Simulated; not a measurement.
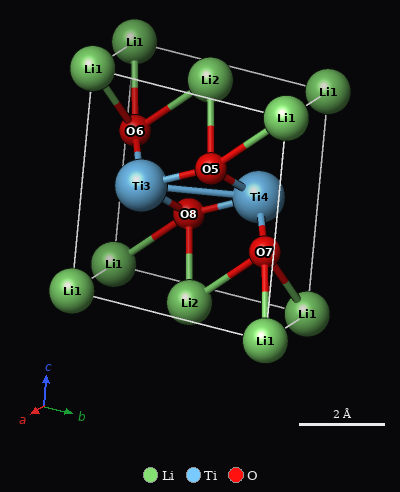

Fig. 1: The structure as given in the input (ball-and-stick view of the reduced cell, seen slightly off an axis; atoms are numbered from 1 in the order of the input).

**Single-point calculation, with input and output: LiTiO₂ (part 1 of 3)**

System: LiTiO₂ (R-3m, 8 atoms in the cell).
Method: DFT with r2SCAN, PAW plane waves, Ueff = 4.64 eV on Ti d; Ueff = 3.58 eV on O p, spin-polarised.

The structure is a generated one, with these elements put on the sites of a known structure type; it need not be a known phase. Figures and captions count atoms from 1; the log counts them from 0 in places.

**Input**
```yaml
crystal:
  lattice:
    - [0.7697967, -1.2645975, -2.43642475]
    - [4.5095111, 4.22552371, -2.43642475]
    - [5.2793078, 0.0, 0.0]
  atoms:
    - { symbol: Li, position: [0.0, 0.0, 0.0] }
    - { symbol: Li, position: [0.5, 0.5, 0.5] }
    - { symbol: Ti, position: [0.25, 0.25, 0.25], spin: -0.6 }
    - { symbol: Ti, position: [0.75, 0.75, 0.75], spin: 0.6 }
    - { symbol: O, position: [0.167, 0.611, 0.055] }
    - { symbol: O, position: [0.667, 0.111, 0.555] }
    - { symbol: O, position: [0.333, 0.889, 0.445] }
    - { symbol: O, position: [0.833, 0.389, 0.945] }
kpoints:
  mp_grid: { grid: [7, 7, 7], shift: [0, 0, 0] }
magnetization:
  spin_polarized: true
scf:
  occupations: { method: fermi_dirac }
hamiltonian:
  pseudopotentials: { kind: paw }
  xc: r2scan
  hubbard:
    projectors: all-electron-ortho-atomic
    sites:
      - { species: Ti, l: d, u_eff: 4.64 }
      - { species: O, l: p, u_eff: 3.58 }
basis:
  ecutwfc: 500
output:
  forces: true
  stress: true
  eigenvalues: true
  write_density: true
  write_potential: true
  elf: true
  volumetric_format: npy
```

Machine: 1 thread of AMD EPYC (Zen 3), 192 GiB of memory available, shared host.

Run as:
```bash
dft run input.yaml --threads 1 --pin off --max-ram 2560MiB --backend cpu --events-out ev --progress --plain --runs-dir out
```

**What the program printed**
```
Warning: crystal.lattice misses the space group found at crystal.symmetry.tolerance 1.0e-5 in a digit that the deck types, which is why this is a warning: making the lattice exact moves one of its numbers by a whole unit of that number's last typed decimal, or more. The operation that it misses by the most changes a squared length by the fraction 2.12e-6. The run uses the lattice that is a stretch of the typed one, with no rotation, onto the one that keeps every operation to a double's rounding (on a very oblique basis the stretch itself rounds by more); the deck's lattice vector that moved farthest moved by 2.58e-6 Å. To run the lattice as typed, set crystal.symmetry.tolerance under 2.11e-6, the least fraction by which an operation that the lattice misses changes a squared length (the same key also sets how far an atom may lie from its image, so lowering it can lose operations that the atoms keep only within it), or set crystal.symmetry.detect: false (a key that needs symmetry detection or time reversal refuses this as the deck is read). crystal.lattice made exact, in Å and degrees: [[0.769795369962893, -1.264597133765406, -2.43642536031903], [4.509510154330095, 4.225524354163393, -2.436424166888718], [5.279306469962372, 1.2755918071070948e-6, 1.799647818553525e-6]]. Pasted over the deck's crystal.lattice, beside positions in fractional coordinates, it runs the same cell (given as lengths and angles, that cell in the form's own orientation, a rigid turn of the misfit's size from the one run here, for which a checkpoint.post_process_only pass over this run's state can be refused: where this run relaxes nothing, give such a pass this deck's own crystal.lattice, as typed; behind a relaxation, as crystal.lattice, the state's own cell, identity.cell in its checkpoint.json), and a matrix so pasted ends this notice, except on a very skew basis of the lattice, where the rounding of the pasted numbers themselves can read as a misfit: the cell is then moved again, and that move is told again. The lattice as run is in this notice's lattice.as_run_ang field (Run.prep()["deck_notices"] in Python, the deck_notice line of an events file, deck_notices of dft run --dry-run=json, or deck_notices in record.json in the deck's checkpoint.write directory).
Li: projections on atomic orbitals take those of the free atom 1s2 2s1, of charge +0.00 (hamiltonian.pseudopotentials.projection_atoms); the dataset's partial waves leave at most 8.9e-11 of an orbital's norm unspanned inside its sphere
Ti: projections on atomic orbitals take those of the free atom [Ne] 3s2 3p6 3d2 4s2, of charge +0.00 (hamiltonian.pseudopotentials.projection_atoms); the dataset's partial waves leave at most 4.1e-7 of an orbital's norm unspanned inside its sphere
O: projections on atomic orbitals take those of the free atom [He] 2s2 2p4, of charge +0.00 (hamiltonian.pseudopotentials.projection_atoms); the dataset's partial waves leave at most 1.9e-8 of an orbital's norm unspanned inside its sphere
Engine: dft, x86_64-unknown-linux-gnu
Pseudopotentials: kind: paw
Pseudopotential: Li, paw, valence charge 3, recommended cutoff 500 eV (meta_gga), Li.paw
Pseudopotential: Ti, paw, valence charge 12, recommended cutoff 500 eV (meta_gga), Ti.paw
Pseudopotential: O, paw, valence charge 6, recommended cutoff 500 eV (meta_gga), O.paw
Functional definition: r2SCAN
  parameter k0 = 0.174
  parameter k1 = 0.065
  parameter a1 = 4.9479
  exchange = r2scan_x(k0 = k0, k1 = k1, a1 = a1)
  correlation = r2scan_c
Crystal: 8 atoms, lattice volume = 70.617 Å³
Basis set: ecut = 500 eV, 1777 PW (Γ), exchange–correlation on 96×200×160 points (64 copies of the dense FFT grid, shifted against one another)
Bands: 36, of which v1, the nominal top of the filled ones, is band 27 counted from 1 (26 counted from 0)
Symmetry: 4 space group operations
Space group: C2/m (ITA 12), of the structure as read, at distance tolerance 4.1e-5 Å
Magnetic group: BNS 12.63 (UNI 70), of the structure as read, at distance tolerance 4.1e-5 Å
k-points: 100 of 343
Non-local potential: Li, projectors of the file, l = 0: 3, l = 1: 2, l = 2: 1
Non-local potential: Ti, projectors of the file, l = 0: 3, l = 1: 2, l = 2: 3, l = 3: 1
Non-local potential: O, projectors of the file, l = 0: 2, l = 1: 2, l = 2: 1
PAW form: soft (Blöchl's): semilocal exchange-correlation on the pseudo side does not see the compensation charge
PAW frozen core: Ti, regenerated for the run's functional (the file was generated under x = pbe(κ = 0.804, μ = 0.2195149727645171), c = pbe(β = 0.06672455060314922))
PAW frozen core: O, regenerated for the run's functional (the file was generated under x = pbe(κ = 0.804, μ = 0.2195149727645171), c = pbe(β = 0.06672455060314922))
PAW one-centre angular grid: Li, 302 points (default); XC on 327 of its mesh's 2665 points in the sphere
PAW one-centre angular grid: Ti, 590 points (default); XC on 160 Gauss nodes
PAW one-centre angular grid: O, 302 points (default); XC on 160 Gauss nodes
Initial density: superposition of atomic densities (chi_scale 0.1, normalization cell, long waves kept (reshape's long-wave potential 0.03 eV rms))
Starting moments: Σ|m| = 1.2 μB on 2 of 8 sites
Starting magnetic order: antiferromagnet; a translation exchanges its spin sublattices: spin-degenerate at every k-point
Initial wavefunctions: pseudopotential atomic-orbital guess
Functional: x = r2scan, c = r2scan; τ floored in thin density (d = 2e-4 eV/Å³)
```

Cost: the run behind this (8 atoms in its input) took 9.2 min on one thread of AMD EPYC 7R43 (Zen 3). The machine was shared with other jobs. The program was a development build.
